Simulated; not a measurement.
# Geometry relaxation of Pt (part 2 of 2)

Continued. System: Pt (I4₁/amd, 2 atoms in the cell). Method: DFT, PBE, PAW with the program's default frozen-core files, scalar-relativistic, no spin polarisation; cutoff 420 eV, 16×16×16 k-mesh, Fermi–Dirac smearing of 0.05 eV. Its volume is 0.60 times that of the source entry. It belongs to a series of runs on one base structure; here: shape and atoms relaxed at 0.6 of the volume.

Geometry of the input (Å; fractional positions):
```
-2.1219  2.1219  1.1434
2.1219  -2.1219  1.1434
2.1219  2.1219  -1.1434
Pt -0.3750  -0.1250  -0.2500
Pt 0.3750  0.1250  0.2500
```

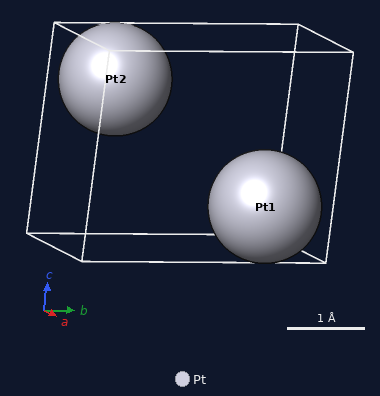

The geometry at step 2 of the log (spheres-only view of the reduced cell, seen slightly off an axis; atoms are numbered from 1 in the order of the input).

### The program's output, continued
```
SCF iter   1: F=—  HF=-25035.298841 eV  |F-HF|=—  |Δ(HF+E_count)|=         —  Δρ=1.15e-4  dr2=5.26e-7  ethr=6.09e-9  ⟨swp⟩=3.0  Hψ=42530  notcnv=0
preconditioner: auto → none  [metal: Δε(μ)=0.012 eV  Ē_g=14.021 eV  σ=0.050 eV  W_gap=0.06  n_scr=8 (ndim 8)  ℏωp=36.6 eV  f_vac=0.000  D(μ)=1.01/eV (n_scr^D=8)]
SCF iter   2: F=—  HF=-25035.298841 eV  |F-HF|=—  |Δ(HF+E_count)|=   3.13e-7  Δρ=5.60e-5  dr2=1.16e-7  ethr=1.46e-9  ⟨swp⟩=1.0  Hψ=7688  notcnv=0
iter 3 did not close the SCF: its close was put off for the readings that it lacked (scf_convergence_deferred on its scf_iter line)
SCF iter   3: F=-25035.298841 eV  HF=-25035.298841 eV  |F-HF|=3.46e-10  |Δ(HF+E_count)|=   2.14e-8  Δρ=2.53e-6  dr2=6.74e-10  ethr=3.23e-10  ⟨swp⟩=1.3  Hψ=8122  notcnv=0
iter 4 did not close the SCF: its close was put off for the readings that it lacked (scf_convergence_deferred on its scf_iter line)
SCF iter   4: F=-25035.298841 eV  HF=-25035.298841 eV  |F-HF|=2.55e-11  |Δ(HF+E_count)|=  2.33e-10  Δρ=9.17e-7  dr2=4.62e-11  ethr=1.87e-12  ⟨swp⟩=2.2  Hψ=14336  notcnv=0
iter 5 did not close the SCF: its close was put off for the readings that it lacked (scf_convergence_deferred on its scf_iter line)
SCF iter   5: F=-25035.298841 eV  HF=-25035.298841 eV  |F-HF|=1.09e-11  |Δ(HF+E_count)|=  1.09e-11  Δρ=1.40e-7  dr2=1.59e-12  ethr=1.00e-12  ⟨swp⟩=1.0  Hψ=7678  notcnv=0
SCF iter   6: F=-25035.298841 eV  HF=-25035.298841 eV  |F-HF|=3.64e-12  |Δ(HF+E_count)|=  3.64e-12  Δρ=2.84e-8  dr2=5.73e-14  ethr=1.00e-12  ⟨swp⟩=4.2  Hψ=32277  notcnv=0
SCF 3 converged in 6 iterations: F = -25035.298841 eV  dr2 = 5.73e-14
relax step   3: F+E_penalty+E_count = -25035.29884123 eV  Δ(F+E_penalty+E_count) = -9.393e-5 eV  max|allowed force component| = 2.776e-17 eV/Å  Δτ_max = 0.0000 Å  P = +393.023 GPa  Ω = 20.593 Å³  energy of the carried Pulay correction = +7.149e-10 eV  fix = [volume]  reactions: volume +393.023 GPa  (6 SCF iters, accepted)
Initial wavefunctions: pseudopotential atomic-orbital guess (no wavefunctions were taken with the density)
iter 1 solved again at ethr=3.10e-8 eV; its pass at ethr=3.10e-3 eV (dr2=1.11e-5 eV) is discarded
SCF iter   1: F=—  HF=-25035.298843 eV  |F-HF|=—  |Δ(HF+E_count)|=         —  Δρ=2.44e-6  dr2=1.84e-10  ethr=3.10e-8  ⟨swp⟩=4.2  Hψ=57366  notcnv=0
eigensolver tolerance schedule: the retry pair's looser diagonalisation over-reported the residual by 60480.91 of it (diagonalisation noise at 1.53 of the residual, at the tolerance the schedule requests for it); recorded, not acted on — ethr = c·dr2/N_el stays at c = 1.0e-1
SCF iter   2: F=—  HF=-25035.298842 eV  |F-HF|=—  |Δ(HF+E_count)|=   8.48e-7  Δρ=1.12e-6  dr2=3.70e-11  ethr=1.00e-12  ⟨swp⟩=3.6  Hψ=18472  notcnv=0
iter 3 did not close the SCF: its close was put off for the readings that it lacked (scf_convergence_deferred on its scf_iter line)
SCF iter   3: F=-25035.298842 eV  HF=-25035.298842 eV  |F-HF|=0.00e0  |Δ(HF+E_count)|=  4.73e-11  Δρ=2.48e-7  dr2=2.82e-12  ethr=1.00e-12  ⟨swp⟩=1.0  Hψ=7678  notcnv=0
iter 4 did not close the SCF: its close was put off for the readings that it lacked (scf_convergence_deferred on its scf_iter line)
SCF iter   4: F=-25035.298842 eV  HF=-25035.298842 eV  |F-HF|=0.00e0  |Δ(HF+E_count)|=    0.00e0  Δρ=6.56e-8  dr2=1.38e-13  ethr=1.00e-12  ⟨swp⟩=1.0  Hψ=7678  notcnv=0
iter 5 did not close the SCF: its close was put off for the readings that it lacked (scf_convergence_deferred on its scf_iter line)
SCF iter   5: F=-25035.298842 eV  HF=-25035.298842 eV  |F-HF|=3.64e-12  |Δ(HF+E_count)|=  1.09e-11  Δρ=2.01e-8  dr2=4.05e-14  ethr=1.00e-12  ⟨swp⟩=1.0  Hψ=7678  notcnv=0
iter 6 did not close the SCF: its close was put off for the readings that it lacked (scf_convergence_deferred on its scf_iter line)
SCF iter   6: F=-25035.298842 eV  HF=-25035.298842 eV  |F-HF|=0.00e0  |Δ(HF+E_count)|=  3.64e-12  Δρ=4.13e-9  dr2=2.03e-15  ethr=1.00e-12  ⟨swp⟩=1.0  Hψ=7678  notcnv=0
SCF iter   7: F=-25035.298842 eV  HF=-25035.298842 eV  |F-HF|=1.82e-11  |Δ(HF+E_count)|=  1.46e-11  Δρ=1.02e-9  dr2=1.27e-16  ethr=1.00e-12  ⟨swp⟩=2.7  Hψ=21349  notcnv=0
SCF 4 converged in 7 iterations: F = -25035.298842 eV  dr2 = 1.27e-16
relax step   4: F+E_penalty+E_count = -25035.29884232 eV  Δ(F+E_penalty+E_count) = -1.088e-6 eV  max|allowed force component| = 2.776e-17 eV/Å  Δτ_max = 0.0000 Å  P = +393.023 GPa  Ω = 20.593 Å³  fix = [volume]  reactions: volume +393.023 GPa  stress off target by 1.05e-3 GPa on what of the cell is left free  SCF on the basis re-selected at this cell (its energy is not comparable with the rows above)  (7 SCF iters)
basis re-selected at this cell: Δ(F+E_penalty+E_count) = -1.088e-6 eV, ΔP = -0.000 GPa vs the last step (what re-selecting the basis moved, of the pressure what is left beyond the Pulay correction that the steps carried, after the strain that the cell walked since its last selection, with what the two solves' SCF thresholds leave and, on support functions, any second-order correction that the steps lacked; it is no measure of the basis error at this ecutwfc). This SCF's stress stands 1.05e-3 GPa from its target on what of the cell is left free (relax.cell.stress_tol is 3.50e-1 GPa) and its largest allowed force component is 2.78e-17 eV/Å (relax.f_tol is 5.00e-3 eV/Å): within both
SCF converged after 7 iterations
Free energy (F): -25035.298842 eV
Harris-Foulkes:  -25035.298842 eV  (|F-HF|=1.82e-11)
Internal energy: -25035.290463 eV  (E = F + TS)
E sigma→0 (E₀):  -25035.294653 eV
Entropy (-TS):   -0.008379 eV (-4.190 meV/atom)
Fermi energy:    37.744497 eV
--- Per-component energies (eV) ---
  E_band       = 169.741952
  E_kinetic    = 1339.367566
  E_local      = -2032.959676  (includes V_loc(G=0)·N_el)
  E_nonlocal   = 409.917635
  E_hartree    = 838.247407
  E_xc         = -541.921690
  E_vxc        = -630.374023  (∫ρ·V_xc dr)
  E_paw        = -18918.423853  (= ΣΔE_a)
  E_vpaw       = -592.704757  (= ΣTr[D̂ρ^β])
  E_aug_tail   = 0.000393  (compensation charges beyond the density's cutoff)
  E_ewald      = -6129.518245
  E_smearing   = -0.008379  (= −TS)
  E_closure    = 0.000000  (closes the sum)
  Σ components = -25035.298842   (vs F -25035.298842, Δ=0.00e0)
--- Forces (eV/Å), atoms counted from 1 ---
  atom   1  Pt     0.00000000     0.00000000     0.00000000
  atom   2  Pt     0.00000000     0.00000000     0.00000000
  max |Σ_I F_I| component: 1.67e-16 eV/Å
--- Stress (GPa, compression-positive) ---
      393.023303       0.000000      -0.000000
        0.000000     393.023303       0.000000
        0.000000       0.000000     393.021732
  P = ⅓ Tr σ = 393.0228 GPa (3930.228 kbar)
--- Band table (eV; the first three rows and the last of 349) ---
  k-point 0: bands = ["-62.8039", "-62.2980", "-18.1713", "-18.1713", "-16.1305", "-16.1018", "-16.0502", "-16.0502", "22.9392", "24.6768", "26.5098", "27.5114", "28.4191", "34.7271", "34.7271", "34.8064", "34.8064", "38.8280", "41.1954", "43.5590", "43.5590", "54.9531"]
  k-point 1: bands = ["-62.7990", "-62.3029", "-18.1552", "-18.1549", "-16.1840", "-16.0997", "-16.0758", "-16.0186", "23.0451", "24.7646", "26.5763", "27.4805", "28.3854", "34.7378", "34.7838", "34.8600", "34.8673", "38.6913", "40.4075", "43.2262", "44.4083", "54.7663"]
  k-point 2: bands = ["-62.7846", "-62.3173", "-18.1072", "-18.1061", "-16.2851", "-16.1507", "-16.0936", "-15.9821", "23.3559", "25.0237", "26.7756", "27.3964", "28.2972", "34.7500", "34.9387", "35.0152", "35.0289", "38.2982", "39.1057", "42.3134", "45.8995", "54.2581"]
  k-point 348: bands = ["-62.5465", "-62.5465", "-18.5469", "-18.5469", "-16.1280", "-16.1280", "-15.7960", "-15.7960", "26.2440", "26.2440", "28.5381", "28.5381", "33.5064", "33.5064", "34.4905", "34.4905", "35.5448", "35.5448", "35.8040", "35.8040", "46.8879", "46.8879"]
--- Relaxed structure (3 steps of the walk, 2 accepted, 1 SCFs on fresh bases) ---
  F+E_penalty+E_count = -25035.29884232 eV   max|allowed force component| = 2.776e-17 eV/Å   (the final SCF, on the basis selected at the relaxed cell)
  cell:  # Å, volume = 20.5926 Å³
    - [-2.1226212804852786, 2.1226212804852786, 1.142629411501543]
    - [2.1226212804852786, -2.1226212804852786, 1.142629411501543]
    - [2.1226212804852786, 2.1226212804852786, -1.142629411501543]
  atoms:
    - { symbol: Pt, position: [-0.37500000000000006, -0.12499999999999997, -0.25000000000000006] }
    - { symbol: Pt, position: [0.37500000000000006, 0.12499999999999997, 0.25000000000000006] }
```

### File rho_z.tsv
```
# z_ang	rho[e/angstrom^3]
# format = dft-planar-average/11
# lattice	-2.122621280	2.122621280	1.142629412
# lattice	2.122621280	-2.122621280	1.142629412
# lattice	2.122621280	2.122621280	-1.142629412
# sites	2
# site	78	0.000000000	-1.061310640	-0.285657353
# site	78	-0.000000000	1.061310640	0.285657353
0.000000	1.081497e0
0.133831	1.177935e0
0.267663	1.430883e0
0.401494	1.758745e0
0.535326	2.076599e0
0.669157	2.307931e0
0.802988	2.392763e0
0.936820	2.307931e0
1.070651	2.076599e0
1.204482	1.758745e0
1.338314	1.430883e0
1.472145	1.177935e0
1.605977	1.081497e0
1.739808	1.177935e0
1.873639	1.430883e0
2.007471	1.758745e0
2.141302	2.076599e0
2.275134	2.307931e0
2.408965	2.392763e0
2.542796	2.307931e0
2.676628	2.076599e0
2.810459	1.758745e0
2.944291	1.430883e0
3.078122	1.177935e0
```

### File v_z.tsv
```
# z_ang	v_es[eV]	v_tot[eV]
# format = dft-planar-average/11
# xc	pbe
# density_cutoff_ev	1680
# datasets	Pt=:simpson_from_first_knot:soft
# lattice	-2.122621280	2.122621280	1.142629412
# lattice	2.122621280	-2.122621280	1.142629412
# lattice	2.122621280	2.122621280	-1.142629412
# sites	2
# site	78	0.000000000	-1.061310640	-0.285657353
# site	78	-0.000000000	1.061310640	0.285657353
0.000000	2.144693e1	6.066406e0
0.133831	2.066179e1	5.139927e0
0.267663	1.858496e1	2.676991e0
0.401494	1.601598e1	-4.050195e-1
0.535326	1.377388e1	-3.126492e0
0.669157	1.228857e1	-4.932784e0
0.802988	1.177150e1	-5.559733e0
0.936820	1.228857e1	-4.932784e0
1.070651	1.377388e1	-3.126492e0
1.204482	1.601598e1	-4.050195e-1
1.338314	1.858496e1	2.676991e0
1.472145	2.066179e1	5.139927e0
1.605977	2.144693e1	6.066406e0
1.739808	2.066179e1	5.139927e0
1.873639	1.858496e1	2.676991e0
2.007471	1.601598e1	-4.050195e-1
2.141302	1.377388e1	-3.126492e0
2.275134	1.228857e1	-4.932784e0
2.408965	1.177150e1	-5.559733e0
2.542796	1.228857e1	-4.932784e0
2.676628	1.377388e1	-3.126492e0
2.810459	1.601598e1	-4.050195e-1
2.944291	1.858496e1	2.676991e0
3.078122	2.066179e1	5.139927e0
```

### Trajectory as extended XYZ (Å, eV, eV/Å), 4 frames, from step=1 to step=4
```
2
Lattice="-2.1219 2.1219 1.1434 2.1219 -2.1219 1.1434 2.1219 2.1219 -1.1434" Properties=species:S:1:pos:R:3:forces:R:3 step=1 energy=-25035.29875 pressure_GPa=393.03
Pt    0.0000   -1.0610   -0.2858    0.0000   0.0000   0.0000
Pt    0.0000    1.0610    0.2858    0.0000   0.0000   0.0000
2
Lattice="-2.1234 2.1234 1.1418 2.1234 -2.1234 1.1418 2.1234 2.1234 -1.1418" Properties=species:S:1:pos:R:3:forces:R:3 step=2 energy=-25035.29873 pressure_GPa=393.02 accepted=F
Pt    0.0000   -1.0617   -0.2855    0.0000   0.0000   0.0000
Pt    0.0000    1.0617    0.2855    0.0000   0.0000   0.0000
2
Lattice="-2.1226 2.1226 1.1426 2.1226 -2.1226 1.1426 2.1226 2.1226 -1.1426" Properties=species:S:1:pos:R:3:forces:R:3 step=3 energy=-25035.29884 pressure_GPa=393.02
Pt    0.0000   -1.0613   -0.2857    0.0000   0.0000   0.0000
Pt    0.0000    1.0613    0.2857    0.0000   0.0000   0.0000
2
Lattice="-2.1226 2.1226 1.1426 2.1226 -2.1226 1.1426 2.1226 2.1226 -1.1426" Properties=species:S:1:pos:R:3:forces:R:3 step=4 energy=-25035.29884 pressure_GPa=393.02
Pt    0.0000   -1.0613   -0.2857    0.0000   0.0000   0.0000
Pt    0.0000    1.0613    0.2857    0.0000   0.0000   0.0000
```

### Results in brief

- outcome: converged
- space group (tolerance 0.01 Å): I4₁/amd (141)
- electrons treated: 36
- free energy: −25035.2988 eV
- Fermi energy: 37.744 eV
- pressure: 393.02 GPa
- final volume: 20.59 Å³
- largest force (length of the vector) at the end: under 0.001 eV/Å
- final cell: a = 3.212 Å, b = 3.212 Å, c = 3.212 Å, α = 97.27°, β = 97.27°, γ = 138.32°
- hardware: 1 thread of Intel Xeon (Granite Rapids), 32 GiB of memory available, shared host
- wall time: 16 s
- peak memory: 0.49 GiB

### Remarks

Spin–orbit coupling is left out, which matters for Pt. The cell is under a pressure of 393 GPa at this level, so it is not at its volume of zero pressure.
